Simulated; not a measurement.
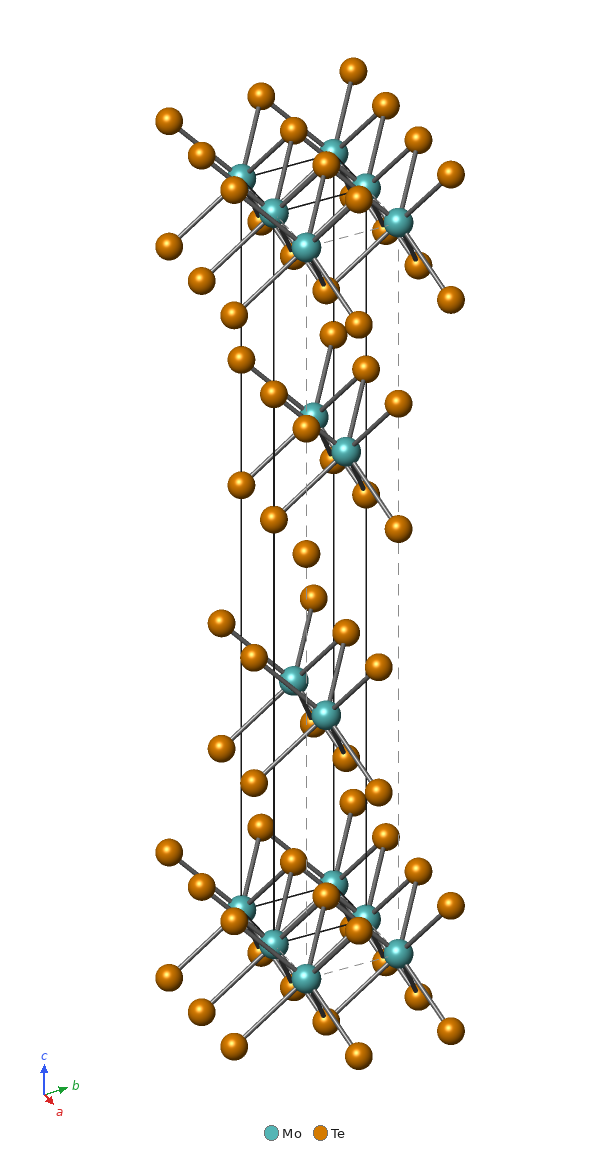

This ball-and-stick model is shown slightly off an axis. The picture spans 2×1×1 cells, one conventional unit cell being drawn with solid lines. Some atoms of the next cells are drawn as well.

Te2Mo, space group R3m (No. 160), a = 3.55 Å, b = 3.55 Å, c = 20.86 Å, α = 90.00°, β = 90.00°, γ = 120.00°.

Run with an electronic-structure code, DFT, PBE, plane waves, PAW and these settings: a 420 eV plane-wave basis, k-points about 0.26 Å⁻¹ apart, Fermi-Dirac smearing of 0.02 eV, no spin polarisation.

**Is the electronic structure metallic or gapped?**

A semiconductor at this level, with a gap of 0.71 eV, indirect; the smallest direct gap is 1.06 eV.

**State the hydrostatic pressure.**

The computed pressure is 2.5 GPa (compressed: it would expand). The stress isn't hydrostatic: its largest component is 3.6 GPa in size.

The cell started as a structure type filled with these elements by a generator (whether the compound takes this form wasn't checked). The cell was then strained or its atoms displaced on purpose. It went into a calculation with the program.

Time and hardware: the PBE single point behind this (3 atoms in its input) took 4.7 s on 4 threads of Arm Neoverse V1. Command: `dft run input.yaml --threads 4 --pin off --max-ram 3686MiB --backend cpu --events-out ev --progress --plain --runs-dir out`. The host was shared with other jobs. The program was a development build.
